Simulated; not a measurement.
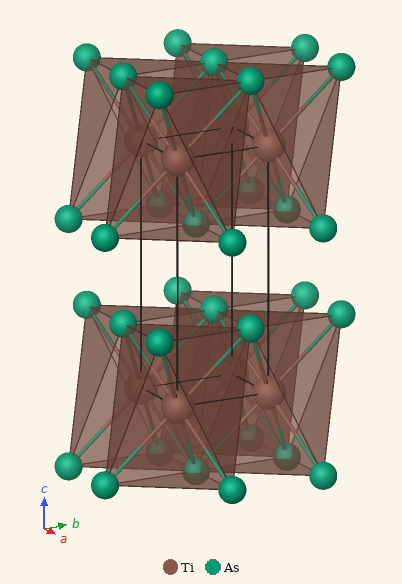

Polyhedral representation of a periodic structure, projected slightly off an axis. The frame is the conventional unit cell; atoms at its boundary are shown with their periodic copies. A few atoms beyond the faces are included.

TiAs$_{2}$, space group P-3m1 (No. 164), a = 3.200 Å, b = 3.200 Å, c = 6.107 Å, α = 90.00°, β = 90.00°, γ = 120.00°. Starting structure: a structure type filled with these elements by a generator (whether the compound takes this form wasn't checked). Earlier steps of the study, as a rule a relaxation of our own, may have changed the cell and positions, so they can lie some per cent off the listed ones. The program was used for an electronic-structure calculation on it.

This one geometry was computed with an electronic-structure code (DFT, plane waves, PAW) at four levels of theory: r2SCAN, PBE with spin-orbit coupling, LDA and PBEsol.

Question: Which level gives the highest pressure at this volume, and what does that say about its equilibrium volume?

Answer: Highest: PBE with spin-orbit coupling (0.0 GPa), which points to the largest equilibrium volume. Lowest, with the smallest volume: LDA (-7.0 GPa). Levels within 0.5 GPa of each other can't be told apart.

Question: How does the band gap change with the level of theory?

Answer: All levels give a metal.

Question: Collect the results in a table.

Answer:
| level | cutoff (eV) | k-mesh of the run's cell | gap (eV) | pressure (GPa) |
| --- | --- | --- | --- | --- |
| r2SCAN | 500 | 12×12×6 | metal | -1.0 |
| PBE with spin-orbit coupling | 420 | 12×12×6 | metal | 0.0 |
| LDA | 420 | 12×12×6 | metal | -7.0 |
| PBEsol | 420 | 12×12×6 | metal | -4.5 |

Gaps are taken on the k-mesh, the band path or extra points of each run.

Wall times with 3 atoms in the input: LDA single point, 4.6 s; PBEsol single point, 4.7 s; r2SCAN single point, 12 s; PBE single point with spin-orbit coupling, 44 s. They ran on 2 threads of Arm Neoverse V1. Launch command: `dft run input.yaml --threads 2 --pin off --max-ram 2662MiB --backend cpu --events-out ev --progress --plain --runs-dir out`. The times give a sense of scale, and aren't a controlled comparison. The hosts were shared with other jobs. The program was a development build.
